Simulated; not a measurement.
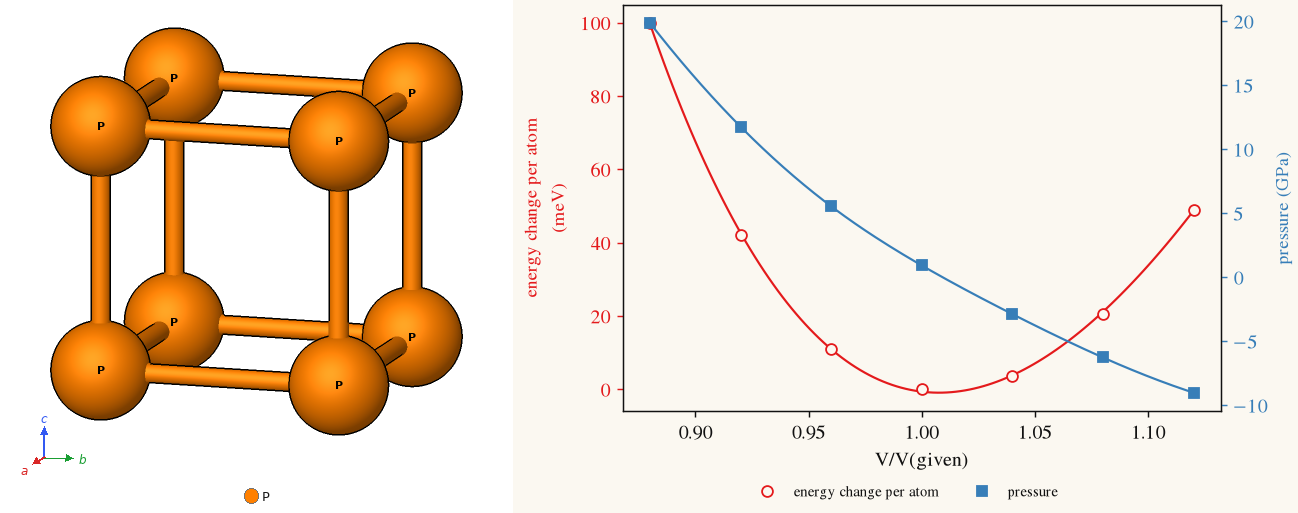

The plot gives the computed energy change per atom and pressure against V/V(given) for P, space group Pm-3m (No. 221). The conventional cell is drawn beside the plot.

Cell as given: a = 2.453 Å, b = 2.453 Å, c = 2.453 Å, α = 90.00°, β = 90.00°, γ = 90.00°; 1 atom.

How it was computed, with an electronic-structure code: plane-wave DFT, scalar-relativistic PAW made under PBE with cores redone for the functional, no dispersion; the given relaxed cell is scaled uniformly, energy at zero smearing counts from the unscaled cell, pressure at the given Fermi-Dirac smearing is positive in compression. Level: revPBE, no spin polarisation.

- wave cutoff: 420 eV
- smearing width: 0.1 eV
- k mesh: 14×14×14

V(given) is 14.76 Å³/atom.

> How stiff is the solid, and where is its volume at rest?

A third-order Birch–Murnaghan fit gives V0 = 14.87 Å³/atom, B0 = 105 GPa and B′ = 4.6.

> How does the pressure vary with V/V(given)?

It falls from 19.85 GPa at V/V(given) 0.88 to −9.03 GPa at 1.12, and changes sign near 1.01.

Time and hardware: 7 timed runs behind this (revPBE equation of state) took 0.54 to 0.9 s of wall time each (median 0.63 s), on 2 threads of Arm Neoverse V1. The hosts were shared with other jobs. The program was a development build.
